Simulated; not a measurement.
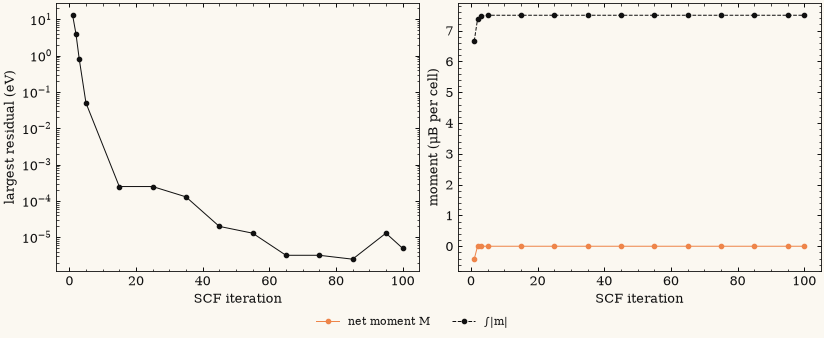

The plot shows the SCF iterations of a calculation: largest residual, magnetic moments. Only some iterations were kept.

- system: FeO (P1, 4 atoms in the cell)
- method: DFT, PBE+U, norm-conserving potentials, plane waves, scalar-relativistic in a development build ahead of 0.2.0; cutoff 1240 eV, 3×3×3 k-mesh, Fermi–Dirac smearing of 0.1 eV, collinear spins, U = 4.6 eV on Fe d
Setting under test: occupation matrices typed, default search for lower states.

Was self-consistency reached?

Answer. The run gave up at step 100 without converging. The residual comes down slowly and unevenly, and has reached only 5 × 10⁻⁶ when the run stops.

What happens to the magnetisation?

Answer. The net moment goes from −0.42 to 0.00 μB per cell, though in an unconverged run this needn't be final.

The PBE+U single point behind this (4 atoms in its input) lasted 2.2 min of wall time on 2 threads (processor not recorded).
